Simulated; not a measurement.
## In7CdP7: a changed input and its effect

System: In7CdP7 (defect cell, 15 atoms in the cell, total charge +2).
Method of the first run: DFT, PBEsol, plane waves, PAW, no spin polarisation.

Text and figures count atoms from 1; the logs count them from 0 in places.

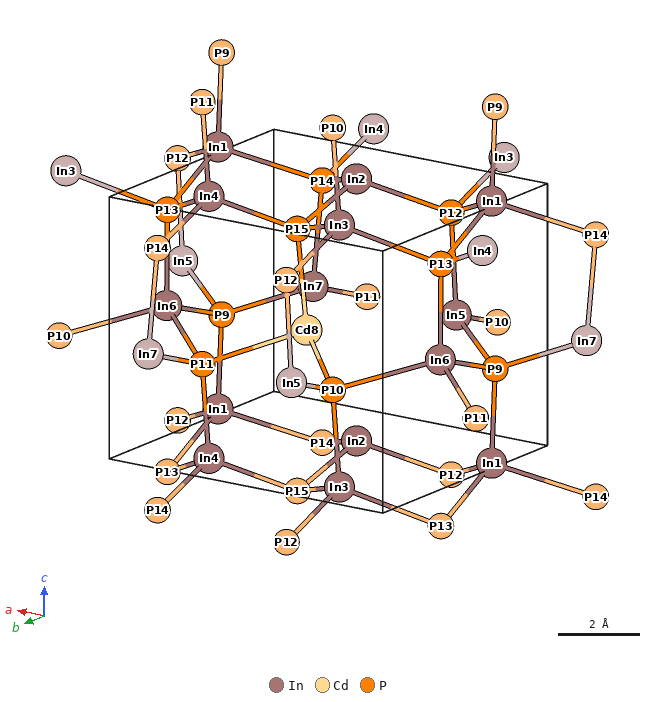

**Figure 1.** The input geometry (ball-and-stick view of the cell of the calculation, seen at an oblique angle; neighbours outside the cell are drawn fainter; atoms are numbered from 1 in the order of the input).

Input file, the first run:
```yaml
crystal:
  lattice:
    - [8.298242, 0.000000, 0.000000]
    - [0.000001, 7.186488, 0.000000]
    - [0.000000, 0.000000, 6.808095]
  atoms:
    - { symbol: In, position: [0.004127, 0.332707, 0.017913] }
    - { symbol: In, position: [0.497044, 0.333902, 0.001135] }
    - { symbol: In, position: [0.261350, 0.829217, 0.001569] }
    - { symbol: In, position: [0.738102, 0.829630, 0.012305] }
    - { symbol: In, position: [0.235516, 0.163120, 0.491491] }
    - { symbol: In, position: [0.999867, 0.651084, 0.495231] }
    - { symbol: In, position: [0.741898, 0.191634, 0.503321] }
    - { symbol: Cd, position: [0.484332, 0.657043, 0.510025] }
    - { symbol: P, position: [0.986429, 0.340039, 0.383569] }
    - { symbol: P, position: [0.275441, 0.846485, 0.373897] }
    - { symbol: P, position: [0.759172, 0.835202, 0.368776] }
    - { symbol: P, position: [0.252685, 0.165220, 0.879430] }
    - { symbol: P, position: [0.000184, 0.646637, 0.859602] }
    - { symbol: P, position: [0.734453, 0.147703, 0.897518] }
    - { symbol: P, position: [0.515240, 0.663331, 0.891122] }
kpoints:
  mp_grid: { grid: [2, 2, 2], shift: [0.5, 0.5, 0.5] }
basis: { ecutrho_ratio: 6 }
hamiltonian:
  xc: pbesol
total_charge: 2
scf:
  occupations: { method: fermi_dirac, width: 0.01 }
  max_iter: 70
output:
  forces: true
  eigenvalues: true
  stress: true
```

Launched with:
```bash
dft run in.yaml --threads 8 --pin off --max-ram 13300MiB --runs-dir r --events-out ev --progress --plain
```

Hardware: 8 threads of AMD EPYC, 14 GiB of memory available, shared host.

Output, shortened to warnings, some set-up lines, iterations and results (the first run):
```
Basis set: ecut = 420 eV, 7937 PW (Γ), exchange–correlation on 144×120×120 points (8 copies of the dense FFT grid, shifted against one another)
Symmetry: 1 space group operations
k-points: 4 of 8 (time reversal used)
Initial density: superposition of atomic densities (neutral atoms scaled as one to the charged cell's electrons: chi_scale 0, normalization atom), corrected by the library's trained network
[...]
SCF iter   1: F=—  HF=-52056.440320 eV  |F-HF|=—  |Δ(HF+E_count)|=         —  Δρ=3.30e-2  dr2=6.22e0  ethr=1.77e-3  ⟨swp⟩=8.2  Hψ=1503  notcnv=0  defer=14
SCF iter   2: F=—  HF=-52054.274935 eV  |F-HF|=—  |Δ(HF+E_count)|=    2.17e0  Δρ=7.62e-3  dr2=5.60e-1  ethr=1.77e-3  ⟨swp⟩=3.0  Hψ=742  notcnv=0  defer=35
SCF iter   3: F=—  HF=-52054.096776 eV  |F-HF|=—  |Δ(HF+E_count)|=   1.78e-1  Δρ=3.03e-3  dr2=6.89e-2  ethr=3.89e-4  ⟨swp⟩=4.0  Hψ=625  notcnv=0  defer=19
SCF iter   4: F=—  HF=-52054.081599 eV  |F-HF|=—  |Δ(HF+E_count)|=   1.52e-2  Δρ=1.38e-3  dr2=2.82e-2  ethr=4.79e-5  ⟨swp⟩=4.0  Hψ=821  notcnv=0  defer=19
SCF iter   5: F=—  HF=-52054.077972 eV  |F-HF|=—  |Δ(HF+E_count)|=   3.63e-3  Δρ=4.74e-4  dr2=1.83e-3  ethr=1.96e-5  ⟨swp⟩=3.0  Hψ=423  notcnv=0  defer=19
SCF iter   6: F=—  HF=-52054.078169 eV  |F-HF|=—  |Δ(HF+E_count)|=   1.97e-4  Δρ=2.13e-4  dr2=4.52e-4  ethr=1.27e-6  ⟨swp⟩=2.2  Hψ=422  notcnv=0  defer=19
SCF iter   7: F=—  HF=-52054.078252 eV  |F-HF|=—  |Δ(HF+E_count)|=   8.26e-5  Δρ=8.43e-5  dr2=5.90e-5  ethr=3.14e-7  ⟨swp⟩=2.0  Hψ=402  notcnv=0  defer=19
SCF iter   8: F=—  HF=-52054.078035 eV  |F-HF|=—  |Δ(HF+E_count)|=   2.17e-4  Δρ=3.05e-5  dr2=8.22e-6  ethr=4.10e-8  ⟨swp⟩=3.0  Hψ=518  notcnv=0  defer=19
SCF iter   9: F=—  HF=-52054.078037 eV  |F-HF|=—  |Δ(HF+E_count)|=   2.49e-6  Δρ=9.68e-6  dr2=8.36e-7  ethr=5.71e-9  ⟨swp⟩=2.8  Hψ=473  notcnv=0  defer=19
SCF iter  10: F=—  HF=-52054.078037 eV  |F-HF|=—  |Δ(HF+E_count)|=   3.70e-7  Δρ=5.07e-6  dr2=2.00e-7  ethr=5.80e-10  ⟨swp⟩=3.0  Hψ=561  notcnv=0  defer=19
SCF iter  11: F=-52054.078037 eV  HF=-52054.078037 eV  |F-HF|=1.25e-8  |Δ(HF+E_count)|=   5.32e-8  Δρ=1.44e-6  dr2=1.57e-8  ethr=6.94e-11  ⟨swp⟩=15.0  Hψ=1424  notcnv=0
SCF 1 converged in 11 iterations: F = -52054.078037 eV  dr2 = 1.57e-8
SCF converged after 11 iterations
Free energy (F): -52054.078037 eV
Harris-Foulkes:  -52054.078037 eV  (|F-HF|=1.25e-8)
Internal energy: -52054.078028 eV  (E = F + TS)
E sigma→0 (E₀):  -52054.078033 eV
Entropy (-TS):   -0.000010 eV (-0.001 meV/atom)
Fermi energy:    6.044589 eV
--- Per-component energies (eV) ---
  E_band       = -995.192104
  E_kinetic    = 2669.092273
  E_local      = -14310.800832  (includes V_loc(G=0)·N_el)
  E_nonlocal   = 2849.368757
  E_hartree    = 5912.132450
  E_xc         = -2072.125910
  E_vxc        = -1313.019260  (∫ρ·V_xc dr)
  E_paw        = -36481.242727  (= ΣΔE_a)
  E_vpaw       = -2714.101043  (= ΣTr[D̂ρ^β])
  E_aug_tail   = 0.000018  (compensation charges beyond the density's cutoff)
  E_ewald      = -10622.818006
  E_core_change = 2.315950  (= ΣΔE_core)
  E_smearing   = -0.000010  (= −TS)
  E_closure    = 0.000000  (closes the sum)
  E_deformation_potential = 24.656352  (in the stress; not in F)
  Σ components = -52054.078037   (vs F -52054.078037, Δ=0.00e0)
--- Forces (eV/Å), atoms counted from 1 ---
  atom   1  In    -0.53244890    -0.48440330    -0.93562969
  atom   2  In     0.00154036     0.10716566    -0.45829170
  atom   3  In    -0.68757103    -0.34147398    -0.39210749
  atom   4  In     1.80332842    -0.51612763    -0.22083464
  atom   5  In    -0.28892439     0.08681011     1.03308200
  atom   6  In     0.48586767     2.22415293     0.16943822
  atom   7  In    -0.43399395    -1.55583157     0.92527308
  atom   8  Cd     1.27743302     0.43572562     0.55572990
  atom   9  P      0.84974117    -0.91440919    -0.82709108
  atom  10  P     -1.09238167    -0.59872148    -0.51788538
  atom  11  P     -0.67251806     0.15766851     1.07824026
  atom  12  P     -0.33257951    -0.02696365    -0.13233863
  atom  13  P      0.10021169     1.16415834     1.15200591
  atom  14  P      0.95086621     1.40915560    -0.64170953
  atom  15  P     -1.42857689    -1.14688105    -0.78788616
  max |Σ_I F_I| component: 2.49e-5 eV/Å
--- Stress (GPa, compression-positive) ---
        0.741612      -0.251351       0.744529
       -0.251351       2.353929       0.132534
        0.744529       0.132534       0.381989
  P = ⅓ Tr σ = 1.1592 GPa (11.592 kbar)
```

The input of the second run differs as follows (lines with − go, lines with + come):
```diff
-basis: { ecutrho_ratio: 6 }
+basis: { xc_grid: 3 }
-  max_iter: 70
+  max_iter: 50
```

Predict how the results change.

The energy doesn't change within 0.01 meV per atom. The number of SCF iterations is the same.

Output, shortened to warnings, some set-up lines, iterations and results (the second run):
```
Basis set: ecut = 420 eV, 7937 PW (Γ), exchange–correlation on 180×150×144 points (27 copies of the dense FFT grid, shifted against one another)
Symmetry: 1 space group operations
k-points: 4 of 8 (time reversal used)
Initial density: superposition of atomic densities (neutral atoms scaled as one to the charged cell's electrons: chi_scale 0, normalization atom), corrected by the library's trained network
[...]
SCF iter   1: F=—  HF=-52056.440296 eV  |F-HF|=—  |Δ(HF+E_count)|=         —  Δρ=3.30e-2  dr2=6.22e0  ethr=1.77e-3  ⟨swp⟩=8.2  Hψ=1503  notcnv=0  defer=14
SCF iter   2: F=—  HF=-52054.274944 eV  |F-HF|=—  |Δ(HF+E_count)|=    2.17e0  Δρ=7.62e-3  dr2=5.60e-1  ethr=1.77e-3  ⟨swp⟩=3.0  Hψ=742  notcnv=0  defer=35
SCF iter   3: F=—  HF=-52054.096772 eV  |F-HF|=—  |Δ(HF+E_count)|=   1.78e-1  Δρ=3.03e-3  dr2=6.89e-2  ethr=3.89e-4  ⟨swp⟩=4.0  Hψ=625  notcnv=0  defer=19
SCF iter   4: F=—  HF=-52054.081589 eV  |F-HF|=—  |Δ(HF+E_count)|=   1.52e-2  Δρ=1.38e-3  dr2=2.82e-2  ethr=4.79e-5  ⟨swp⟩=4.0  Hψ=821  notcnv=0  defer=19
SCF iter   5: F=—  HF=-52054.077967 eV  |F-HF|=—  |Δ(HF+E_count)|=   3.62e-3  Δρ=4.74e-4  dr2=1.83e-3  ethr=1.96e-5  ⟨swp⟩=3.0  Hψ=423  notcnv=0  defer=19
SCF iter   6: F=—  HF=-52054.078167 eV  |F-HF|=—  |Δ(HF+E_count)|=   2.01e-4  Δρ=2.13e-4  dr2=4.52e-4  ethr=1.27e-6  ⟨swp⟩=2.2  Hψ=422  notcnv=0  defer=19
SCF iter   7: F=—  HF=-52054.078251 eV  |F-HF|=—  |Δ(HF+E_count)|=   8.39e-5  Δρ=8.43e-5  dr2=5.90e-5  ethr=3.14e-7  ⟨swp⟩=2.0  Hψ=402  notcnv=0  defer=19
SCF iter   8: F=—  HF=-52054.078035 eV  |F-HF|=—  |Δ(HF+E_count)|=   2.17e-4  Δρ=3.05e-5  dr2=8.21e-6  ethr=4.09e-8  ⟨swp⟩=3.0  Hψ=518  notcnv=0  defer=19
SCF iter   9: F=—  HF=-52054.078037 eV  |F-HF|=—  |Δ(HF+E_count)|=   2.49e-6  Δρ=9.68e-6  dr2=8.35e-7  ethr=5.70e-9  ⟨swp⟩=2.8  Hψ=473  notcnv=0  defer=19
SCF iter  10: F=—  HF=-52054.078038 eV  |F-HF|=—  |Δ(HF+E_count)|=   3.70e-7  Δρ=5.07e-6  dr2=1.99e-7  ethr=5.80e-10  ⟨swp⟩=3.0  Hψ=548  notcnv=0  defer=19
SCF iter  11: F=-52054.078038 eV  HF=-52054.078038 eV  |F-HF|=1.25e-8  |Δ(HF+E_count)|=   5.31e-8  Δρ=1.44e-6  dr2=1.57e-8  ethr=6.94e-11  ⟨swp⟩=15.0  Hψ=1428  notcnv=0
SCF 1 converged in 11 iterations: F = -52054.078038 eV  dr2 = 1.57e-8
SCF converged after 11 iterations
Free energy (F): -52054.078038 eV
Harris-Foulkes:  -52054.078038 eV  (|F-HF|=1.25e-8)
Internal energy: -52054.078028 eV  (E = F + TS)
E sigma→0 (E₀):  -52054.078033 eV
Entropy (-TS):   -0.000010 eV (-0.001 meV/atom)
Fermi energy:    6.044589 eV
--- Per-component energies (eV) ---
  E_band       = -995.192101
  E_kinetic    = 2669.092277
  E_local      = -14310.801024  (includes V_loc(G=0)·N_el)
  E_nonlocal   = 2849.368758
  E_hartree    = 5912.132445
  E_xc         = -2072.125912
  E_vxc        = -1313.019262  (∫ρ·V_xc dr)
  E_paw        = -36481.242726  (= ΣΔE_a)
  E_vpaw       = -2714.101043  (= ΣTr[D̂ρ^β])
  E_aug_tail   = 0.000211  (compensation charges beyond the density's cutoff)
  E_ewald      = -10622.818006
  E_core_change = 2.315950  (= ΣΔE_core)
  E_smearing   = -0.000010  (= −TS)
  E_closure    = 0.000000  (closes the sum)
  E_deformation_potential = 24.656352  (in the stress; not in F)
  Σ components = -52054.078038   (vs F -52054.078038, Δ=0.00e0)
--- Forces (eV/Å), atoms counted from 1 ---
  atom   1  In    -0.53244899    -0.48440328    -0.93562970
  atom   2  In     0.00154043     0.10716572    -0.45829192
  atom   3  In    -0.68757097    -0.34147408    -0.39210741
  atom   4  In     1.80332835    -0.51612776    -0.22083471
  atom   5  In    -0.28892447     0.08680999     1.03308204
  atom   6  In     0.48586758     2.22415290     0.16943810
  atom   7  In    -0.43399370    -1.55583161     0.92527310
  atom   8  Cd     1.27743284     0.43572643     0.55572964
  atom   9  P      0.84974095    -0.91440926    -0.82709101
  atom  10  P     -1.09238163    -0.59872153    -0.51788532
  atom  11  P     -0.67251808     0.15766849     1.07824032
  atom  12  P     -0.33257951    -0.02696364    -0.13233862
  atom  13  P      0.10021167     1.16415826     1.15200600
  atom  14  P      0.95086618     1.40915563    -0.64170961
  atom  15  P     -1.42857681    -1.14688099    -0.78788631
  max |Σ_I F_I| component: 2.53e-5 eV/Å
--- Stress (GPa, compression-positive) ---
        0.741613      -0.251352       0.744529
       -0.251352       2.353930       0.132533
        0.744529       0.132534       0.381989
  P = ⅓ Tr σ = 1.1592 GPa (11.592 kbar)
```

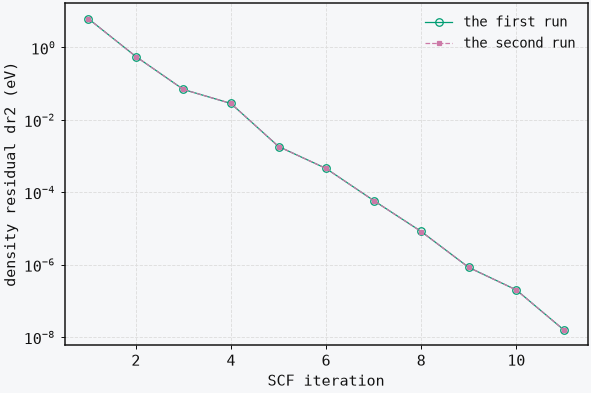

**Figure 2.** Convergence of the two runs: density residual dr2 against the SCF iteration. The first run takes 11 iterations in all, and the second run takes 11.

The two runs side by side:

| quantity | the first run | the second run |
| --- | --- | --- |
| outcome | converged | converged |
| free energy per atom (eV) | −3470.2719 | −3470.2719 |
| largest force (eV/Å) | 2.283 | 2.283 |
| SCF iterations | 11 | 11 |
| irreducible k-points | 4 | 4 |
| plane waves at Γ | 7937 | 7937 |
| wall time (shared host) | 1.4 s | 1.5 s |
